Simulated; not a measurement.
## Run report: Li$_{2}$S, band-structure calculation

System: Li$_{2}$S (Fm-3m, 3 atoms in the cell).
Method: DFT, r2SCAN+rVV10, plane waves, PAW, no spin polarisation.

The structure was built on a prototype by a generator. The geometry comes from this level: r2scan-rvv10. Figures and captions count atoms from 1; the log counts them from 0 in places.

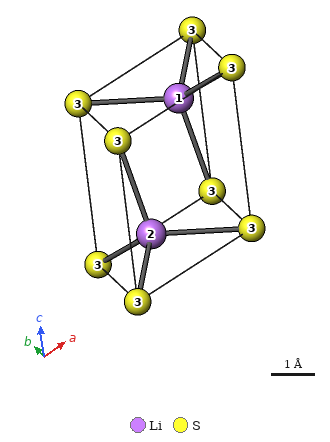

**Figure 1.** The structure (ball-and-stick view of the reduced cell, seen slightly off an axis; atoms are numbered from 1 in the order of the input).

The input:
```yaml
crystal:
  lattice:
    - [2.0054389075, 1.1578406943, 3.2750303035]
    - [-2.0054389075, 1.1578406943, 3.2750303035]
    - [0.0, -2.315681385, 3.2750303048]
  atoms:
    - { symbol: Li, position: [0.2499874106, 0.2499874106, 0.2499874106] }
    - { symbol: Li, position: [0.7500125894, 0.7500125894, 0.7500125894] }
    - { symbol: S, position: [0.0, 0.0, 0.0] }
kpoints:
  mp_grid: { grid: [8, 8, 8] }
  band_path:
    path:
      - [0.0, 0.0, 0.0]
      - [0.4999999997, 0.5000165169, 1.65172e-05]
      - [0.6250041292, 0.6250247756, 0.2500206465]
      - [0.7500123881, 0.3750371643, 0.3750247762]
      - [0.5000082587, 0.5000247759, 0.5000165172]
      - [0.7500082586, 0.5000330346, 0.250024776]
    npoints: 1
hamiltonian:
  xc: r2scan
  dispersion: rvv10
scf:
  occupations: { method: fermi_dirac, width: 0.03 }
  n_extra_bands: 4
output:
  forces: true
  stress: true
  eigenvalues: true
  write_density: true
  write_potential: true
  elf: true
  volumetric_format: npy
```

Run as:
```bash
dft run input.yaml --threads 2 --pin off --max-ram 2211MiB --backend cpu --events-out ev --progress --plain --runs-dir out
```

Output:
```
scf.n_extra_bands = 4 over 6 filled bands (N_el = 12.0): the run solves 10 bands
Engine: dft, aarch64-unknown-linux-gnu
Pseudopotentials: kind: paw
Pseudopotential: Li, paw, valence charge 3, recommended cutoff 500 eV (meta_gga), Li.paw
Pseudopotential: S, paw, valence charge 6, recommended cutoff 500 eV (meta_gga), S.paw
Functional definition: r2SCAN+rVV10
  parameter k0 = 0.174
  parameter k1 = 0.065
  parameter a1 = 4.9479
  exchange = r2scan_x(k0 = k0, k1 = k1, a1 = a1)
  correlation = r2scan_c + rvv10(11.95, 0.0093)
Crystal: 3 atoms, lattice volume = 45.627 Å³
Basis set: ecut = 500 eV, 1139 PW (Γ), exchange–correlation on 144×144×144 points (64 copies of the dense FFT grid, shifted against one another)
Bands: 10, of which v1, the nominal top of the filled ones, is band 6 counted from 1 (5 counted from 0)
Symmetry: 12 space group operations
Space group: R-3m (ITA 166), of the structure as read, at distance tolerance 3.6e-5 Å
k-points: 65 of 512
Non-local potential: Li, projectors of the file, l = 0: 3, l = 1: 2, l = 2: 1
Non-local potential: S, projectors of the file, l = 0: 2, l = 1: 2, l = 2: 2
PAW form: soft (Blöchl's): semilocal exchange-correlation on the pseudo side does not see the compensation charge
rVV10 density: all electrons in the spheres
PAW frozen core: S, regenerated for the run's functional (the file was generated under x = pbe(κ = 0.804, μ = 0.2195149727645171), c = pbe(β = 0.06672455060314922))
PAW one-centre angular grid: Li, 302 points (default); XC on 327 of its mesh's 2665 points in the sphere
PAW one-centre angular grid: S, 302 points (default); XC on 160 Gauss nodes
Initial density: superposition of atomic densities (neutral atoms: chi_scale 0, normalization atom), corrected by the library's trained network
Initial wavefunctions: pseudopotential atomic-orbital guess
Functional: x = r2scan, c = r2scan + rvv10(b = 11.95, C = 0.0093); τ floored in thin density (d = 2e-4 eV/Å³)
SCF iter   1: F=—  HF=-1319.792220 eV  |F-HF|=—  |Δ(HF+E_count)|=         —  Δρ=3.58e-3  dr2=2.76e-3  dr2_τ=6.48e-3  ethr=1.77e-3  ⟨swp⟩=5.3  Hψ=4240  notcnv=0
preconditioner: auto → none  [insulator: Δε(μ)=3.755 eV  Ē_g=11.772 eV  σ=0.030 eV  W_gap=1.00  n_scr=8 (ndim 8)  ℏωp=15.5 eV  f_vac=0.001  D(μ)=0.00/eV (n_scr^D=0)  ε∞_Penn≈2.7]
SCF iter   2: F=—  HF=-1319.857074 eV  |F-HF|=—  |Δ(HF+E_count)|=   6.49e-2  Δρ=1.91e-3  dr2=1.07e-3  dr2_τ=4.73e-5  ethr=2.30e-5  ⟨swp⟩=2.5  Hψ=1853  notcnv=0
SCF iter   3: F=—  HF=-1319.857451 eV  |F-HF|=—  |Δ(HF+E_count)|=   3.77e-4  Δρ=5.36e-4  dr2=1.68e-4  dr2_τ=1.94e-5  ethr=8.93e-6  ⟨swp⟩=2.2  Hψ=1111  notcnv=0
SCF iter   4: F=—  HF=-1319.857402 eV  |F-HF|=—  |Δ(HF+E_count)|=   4.92e-5  Δρ=7.23e-5  dr2=2.78e-6  dr2_τ=2.17e-7  ethr=1.40e-6  ⟨swp⟩=2.0  Hψ=845  notcnv=0
SCF iter   5: F=—  HF=-1319.857406 eV  |F-HF|=—  |Δ(HF+E_count)|=   3.84e-6  Δρ=2.44e-5  dr2=2.64e-7  dr2_τ=2.18e-8  ethr=2.31e-8  ⟨swp⟩=2.0  Hψ=882  notcnv=0
SCF iter   6: F=-1319.857406 eV  HF=-1319.857406 eV  |F-HF|=7.45e-10  |Δ(HF+E_count)|=   1.57e-7  Δρ=8.89e-6  dr2=5.32e-8  dr2_τ=2.20e-9  ethr=8.33e-10  ⟨swp⟩=9.0  Hψ=4367  notcnv=0
SCF 1 converged in 6 iterations: F = -1319.857406 eV  dr2 = 5.32e-8
  greatest PAW one-centre occupation: 0.999 electrons in one spin orbital (limit 2), on the Li atom at site 1 (counted from 0), in its partial waves of l = 0
```

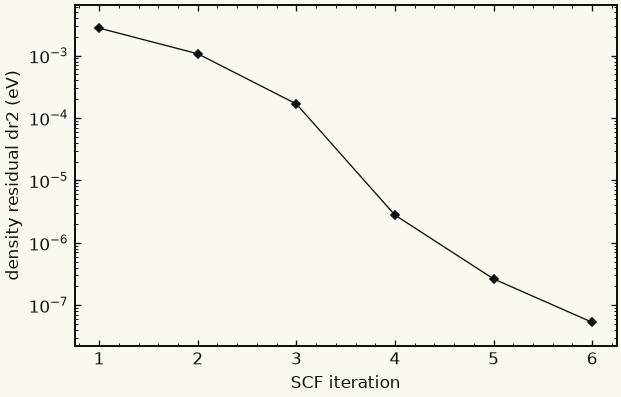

**Figure 2.** Convergence of the self-consistent field: density residual dr2 against the SCF iteration. The residual falls at every step.

```
NSCF: frozen V_eff on 6 k-points
SCF converged after 6 iterations
Free energy (F): -1319.857406 eV
Harris-Foulkes:  -1319.857406 eV  (|F-HF|=7.45e-10)
Internal energy: -1319.857406 eV  (E = F + TS)
E sigma→0 (E₀):  -1319.857406 eV
Fermi energy:    4.063110 eV
--- Per-component energies (eV) ---
  E_band       = -186.233568
  E_kinetic    = 152.847246
  E_local      = -366.247501  (includes V_loc(G=0)·N_el)
  E_nonlocal   = -38.366901
  E_hartree    = 111.421901
  E_xc         = -113.690780
  E_vxc        = -126.579506  (∫ρ·V_xc dr)
  E_paw        = -653.272596  (= ΣΔE_a)
  E_vpaw       = -37.086761  (= ΣTr[D̂ρ^β])
  E_aug_tail   = -0.000178  (compensation charges beyond the density's cutoff)
  E_vtau       = 6.357568  (kinetic-family band-sum trace: ∫τ·v_τ [+ j·A + Jᵃ·Aᵃ] dr)
  E_ewald      = -412.438830
  E_core_change = -0.109767  (= ΣΔE_core)
  E_smearing   = -0.000000  (= −TS)
  E_closure    = -0.000000  (closes the sum)
  Σ components = -1319.857406   (vs F -1319.857406, Δ=0.00e0)
--- Forces (eV/Å), atoms counted from 1 ---
  atom   1  Li     0.00000000     0.00000000     0.00040623
  atom   2  Li     0.00000000    -0.00000000    -0.00040623
  atom   3  S      0.00000000     0.00000000    -0.00000000
  max |Σ_I F_I| component: 4.63e-18 eV/Å
--- Stress (GPa, compression-positive) ---
        0.002193       0.000000       0.000000
        0.000000       0.002193      -0.000000
        0.000000      -0.000000       0.000270
  P = ⅓ Tr σ = 0.0016 GPa (0.016 kbar)
--- Band table (eV; the first three rows and the last of 65) ---
  k-point 0: bands = ["-43.2493", "-43.2055", "-9.3880", "2.1567", "2.1572", "2.1572", "7.0986", "9.0458", "9.0465", "9.0465"]
  k-point 1: bands = ["-43.2475", "-43.2070", "-9.3268", "1.5556", "2.0683", "2.0687", "7.5360", "9.2904", "9.2909", "9.4086"]
  k-point 2: bands = ["-43.2424", "-43.2114", "-9.1697", "0.4300", "1.8754", "1.8758", "8.2287", "9.6043", "9.6044", "10.2823"]
  k-point 64: bands = ["-43.2265", "-43.2264", "-8.9198", "-0.8160", "1.6411", "1.6411", "9.0036", "9.3228", "9.3228", "11.2679"]
```

File bands.tsv:
```
# k_distance	band_0	band_1	band_2	band_3	band_4	band_5	band_6	band_7	band_8	band_9
# fermi_ev = 4.063110
# lock_threshold_ev = 1e-6
# [0, 0, 0] at k_distance = 0.000000
# [0.4999999997, 0.5000165169, 0.0000165172] at k_distance = 1.107690
# [0.6250041292, 0.6250247756, 0.2500206465] at k_distance = 1.499318
# [0.7500123881, 0.3750371643, 0.3750247762] at k_distance = 2.177637
# [0.5000082587, 0.5000247759, 0.5000165172] at k_distance = 2.855955
# [0.7500082586, 0.5000330346, 0.250024776] at k_distance = 3.639211
# levels_relative_to = fermi_ev
# free_energy_ev = -1319.857406
# largest_residual_norms_ev = 3.624e-4 4.800e-4 5.840e-4 8.028e-4 1.713e-3 1.776e-3 5.833e-4 6.241e-4 1.343e-3 1.227e-3
0.000000	-47.312376	-47.268586	-13.451114	-1.906423	-1.905923	-1.905923	3.035461	4.982696	4.983399	4.983399
1.107690	-47.296448	-47.281988	-12.845172	-4.153243	-3.361465	-3.361057	1.895804	5.808454	10.284544	10.284667
1.499318	-47.292239	-47.286260	-12.848644	-4.030273	-3.944198	-3.080606	3.143347	6.810033	8.422507	8.539470
2.177637	-47.292240	-47.286259	-12.848639	-4.030168	-3.944253	-3.080675	3.143109	6.809841	8.422784	8.539656
2.855955	-47.289577	-47.289523	-12.982926	-4.879063	-2.421981	-2.421981	4.940458	5.259652	5.259652	7.204755
3.639211	-47.289227	-47.289219	-12.833279	-3.791279	-3.791249	-3.698891	4.005703	6.160212	7.713368	7.713817
```

File v_z.tsv:
```
# z_ang	v_es[eV]	v_tot[eV]
# format = dft-planar-average/11
# xc	r2scan
# density_cutoff_ev	2500
# datasets	Li=:simpson_from_first_knot:soft	S=:simpson_from_first_knot:soft:shift=0
# lattice	2.005438908	1.157840694	3.275030304
# lattice	-2.005438908	1.157840694	3.275030304
# lattice	0.000000000	-2.315681385	3.275030305
# sites	3
# site	3	0.000000000	0.000000001	2.456149036
# site	3	0.000000000	0.000000003	7.368941876
# site	16	0.000000000	0.000000000	0.000000000
0.000000	-1.236539e0	-1.218207e1
0.111417	-1.251849e0	-1.218037e1
0.222834	-1.287862e0	-1.204394e1
0.334251	-1.300360e0	-1.180523e1
0.445668	-1.196734e0	-1.159336e1
0.557085	-9.001121e-1	-1.120120e1
0.668502	-3.987252e-1	-1.051525e1
0.779919	2.509308e-1	-9.632738e0
0.891336	9.533803e-1	-8.616764e0
1.002753	1.625607e0	-7.570982e0
1.114170	2.232203e0	-6.529539e0
1.225586	2.789060e0	-5.483754e0
1.337003	3.325899e0	-4.461597e0
1.448420	3.841399e0	-3.408733e0
1.559837	4.320686e0	-2.413224e0
1.671254	4.746985e0	-1.657348e0
1.782671	5.085685e0	-1.065889e0
1.894088	5.295205e0	-5.874827e-1
2.005505	5.364752e0	-3.909677e-1
2.116922	5.295205e0	-5.874827e-1
2.228339	5.085685e0	-1.065889e0
2.339756	4.746985e0	-1.657348e0
2.451173	4.320686e0	-2.413224e0
2.562590	3.841399e0	-3.408733e0
2.674007	3.325899e0	-4.461597e0
2.785424	2.789060e0	-5.483754e0
2.896841	2.232203e0	-6.529539e0
3.008258	1.625607e0	-7.570982e0
3.119675	9.533803e-1	-8.616764e0
3.231092	2.509308e-1	-9.632738e0
3.342509	-3.987252e-1	-1.051525e1
3.453926	-9.001121e-1	-1.120120e1
3.565343	-1.196734e0	-1.159336e1
3.676759	-1.300360e0	-1.180523e1
3.788176	-1.287862e0	-1.204394e1
3.899593	-1.251849e0	-1.218037e1
```

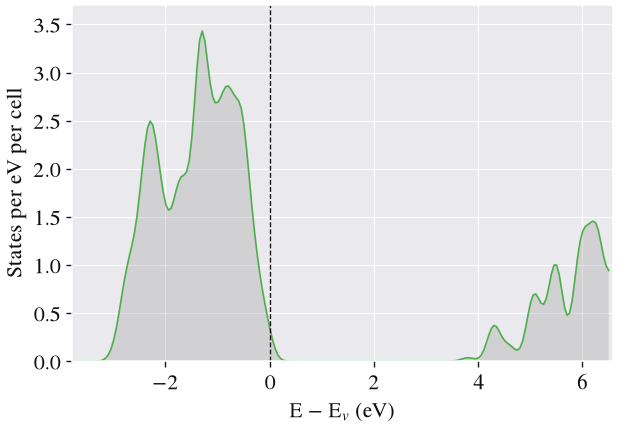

**Figure 3.** Density of states (the curve is built from the levels of the k mesh with Gaussians 0.3 eV wide, which also blur the band edges), with energies from the valence-band top. There is a gap of 3.80 eV on the k-point mesh. Small ripples come from the finite k-point mesh.

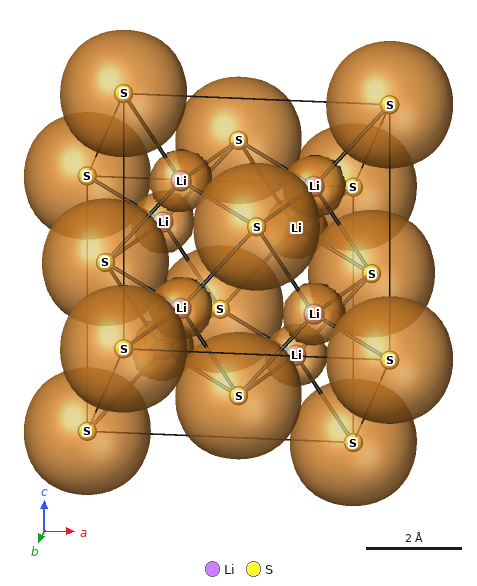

**Figure 4.** Isosurface of the valence charge density (pseudo) at 0.2 e/Å³ (orange), seen at an oblique angle. Sticks mark near contacts. The outline is the cell set on symmetry axes. At this value the density breaks into separate islands; it holds about 80 % of the electrons treated as valence (semicore included). It is pinched off along the Li–S (2.46 Å) contacts. On the grid the lowest density along these lines, outside the cores, is 0.16 e/Å³ (Li–S, 2.46 Å). The plotted fields are those of the smooth pseudo-waves, so they aren't physical inside the PAW spheres.

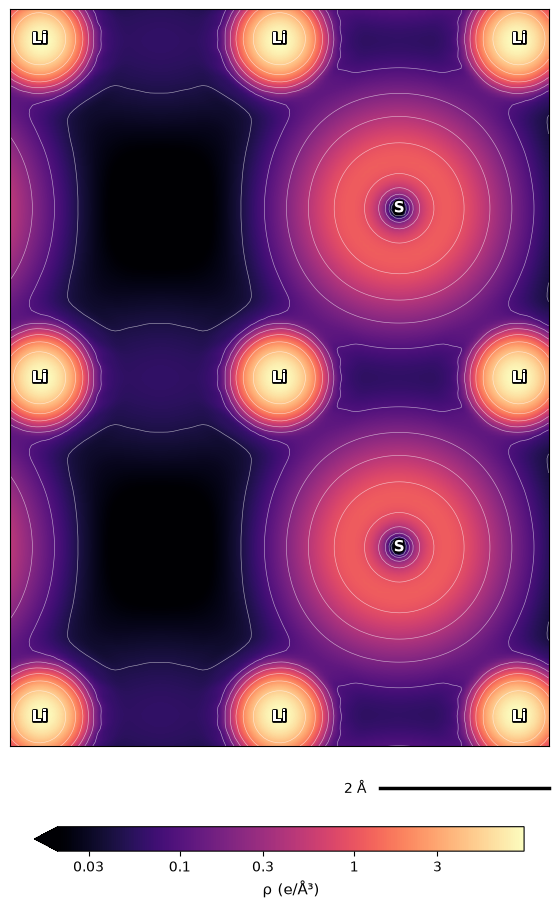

**Figure 5.** Valence electron density on the (011) plane of the conventional cell. The section cuts through Li and S sites. Li–S (2.46 Å): ρ at the midpoint is about 0.3 e/Å³. Away from the nuclei the density in this plane falls to 0.01 e/Å³ at its lowest.

Results in brief:

| quantity | value |
| --- | --- |
| outcome | converged |
| space group (tolerance 0.01 Å) | Fm-3m (225) |
| electrons treated | 12 |
| free energy | −1319.8574 eV |
| Fermi energy | 4.063 eV |
| gap on the k-point mesh | 3.80 eV |
| pressure | 0.00 GPa |
| largest force (length of the vector) | under 0.001 eV/Å |
| hardware | 2 threads of Arm Neoverse V2, 24 GiB of memory available, shared host |
| wall time | 4.4 s (CPU time 8.6 s) |
| peak memory | 0.54 GiB |
